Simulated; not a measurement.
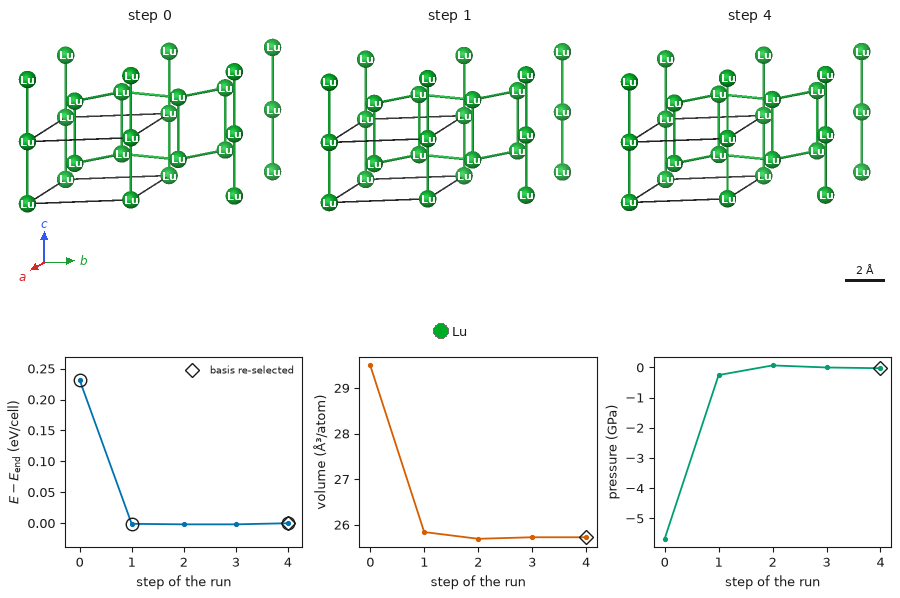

Frames of a relaxation of a crystal of Lu (a generated structure, set up in P6/mmm), marked on the history of the run. Style: ball-and-stick. Shown: the cell of the calculation, repeated 1 × 2 × 2 with one cell outlined, slightly off an axis.

Phase: omega (AlB2-type).

The calculation used DFT, LDA (PW92), plane waves (420 eV) with PAW, scalar-relativistic.

Input
```yaml
crystal:
  lattice:
    - [5.5034237973, 0.0, 0.0]
    - [-2.7517118986, 4.7661048162, 0.0]
    - [0.0, 0.0, 3.3735987877]
  atoms:
    - { symbol: Lu, position: [0.0, 0.0, 0.0] }
    - { symbol: Lu, position: [0.3333333333, 0.6666666667, 0.5] }
    - { symbol: Lu, position: [0.6666666667, 0.3333333333, 0.5] }
hamiltonian:
  xc: lda
  pseudopotentials:
    kind: paw
    paw:
      Lu: "pseudopotentials/Lu.paw"
basis:
  ecutwfc: 420
  fft_grid_basis: typed
kpoints:
  mp_grid: { grid: [7, 7, 9], shift: [0, 0, 0] }
magnetization:
  spin_polarized: false
scf:
  occupations: { method: fermi_dirac, width: 0.1 }
relax:
  max_steps: 60
  f_tol: 0.01
  cell: {}
```

### Describe the path.

Over 3 accepted moves (4 points after the start) the energy falls by 0.232 eV per cell of the calculation. All forces vanish by symmetry, so only the cell relaxes. The pressure goes from −5.67 to −0.02 GPa. At 1 point the geometry stayed and the basis and grid were re-selected for the new cell (energy shift of 1.8 meV per cell of the calculation at most each time). The atoms keep their places relative to the cell (all moves are under 0.005 Å). The drawn cell changes as follows: a = b 5.503 → 5.217 Å (−5.2 %), c 3.374 → 3.274 Å (−2.9 %); the volume changes by −12.8 %. Near-neighbour distances that change, for instance: Lu1–Lu2 3.597 → 3.428 Å, Lu2–Lu3 3.177 → 3.012 Å, Lu1–Lu1 3.374 → 3.274 Å. The space group stays P6/mmm (No. 191). The program noted that a PAW file was made for another functional than the run's. Cost: 23 s on 2 threads of Intel(R) Xeon(R) Platinum 8375C CPU @ 2.90GHz (Ice Lake) (shared host), peak memory 0.49 GiB. Energy changes below include the shifts from bases selected anew. From step 0 to 1: volume −12.4 %, energy −0.233 eV per cell of the calculation. From step 1 to 4: volume −0.4 %, energy +1.0 meV per cell of the calculation.

```csv
step,"E − E(0), meV/atom","pressure, GPa","volume, Å³/atom",note
0,0.00,-5.67,29.496,
1,-77.60,-0.25,25.841,
2,-77.88,0.07,25.693,
3,-77.88,0.00,25.727,
4,-77.28,-0.02,25.727,"same geometry, new basis"
```
